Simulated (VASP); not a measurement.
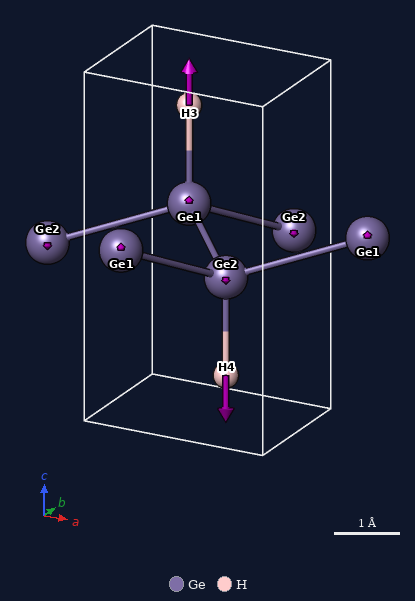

This is a relaxation of crystalline GeH (a generated structure, set up in P-3m1). The starting structure is drawn; purple arrows show the displacements (the part carried along by the change of the cell is left out), 5 times their true length.

The picture is a ball-and-stick view of the cell of the calculation, seen slightly off an axis.

The run lets cell and atoms move.

The calculation used Kohn-Sham DFT of a periodic cell, rev-vdW-DF2, VASP PAW PBE potentials, recommended (VASP 6.6.1).

Input
```
SYSTEM = GeH
PREC = Accurate
ENCUT = 600
EDIFF = 1E-7
ISMEAR = 0
SIGMA = 0.05
LREAL = .False.
LASPH = .True.
NELM = 100
ALGO = Normal
ISIF = 3
LWAVE = .False.
LCHARG = .False.
GGA = MK
LUSE_VDW = .True.
AGGAC = 0.0
PARAM1 = 0.1234
PARAM2 = 0.711357
ZAB_VDW = -1.8867
IBRION = 2
NSW = 60
EDIFFG = -0.02
```

Run as
```bash
cat potpaw_PBE.64/Ge_d/POTCAR potpaw_PBE.64/H/POTCAR > POTCAR
mpirun -np 1 vasp_std > vasp.out
```

### Which element moves most?

Hydrogen: up to 0.15 Å, against 0.03 Å for germanium.

### Describe the change and its energy.

The largest moves relative to the cell, 0.15 Å, are those of H3 and H4. H3 goes along +c. By element the largest moves are H 0.15 Å, Ge 0.03 Å. Cell: a = b 3.970 → 4.055 Å (+2.2 %), c 5.540 → 5.051 Å (−8.8 %). Volume −4.9 %. Among the contacts that change: Ge1–Ge2 2.409 → 2.451 Å, Ge1–H3 1.560 → 1.551 Å. The space group stays P-3m1 (No. 164). The energy falls by 38.1 meV per cell of the calculation in 23 geometry steps. The largest force component goes from 0.3 to 0.014 eV/Å. The pressure goes from 1.30 to −0.01 GPa.

The rev-vdW-DF2 cell relaxation behind this (4 atoms in its input) took 33 min on one MPI rank of Intel Xeon Platinum 8488C (Sapphire Rapids). The host was shared, so the time is rough.
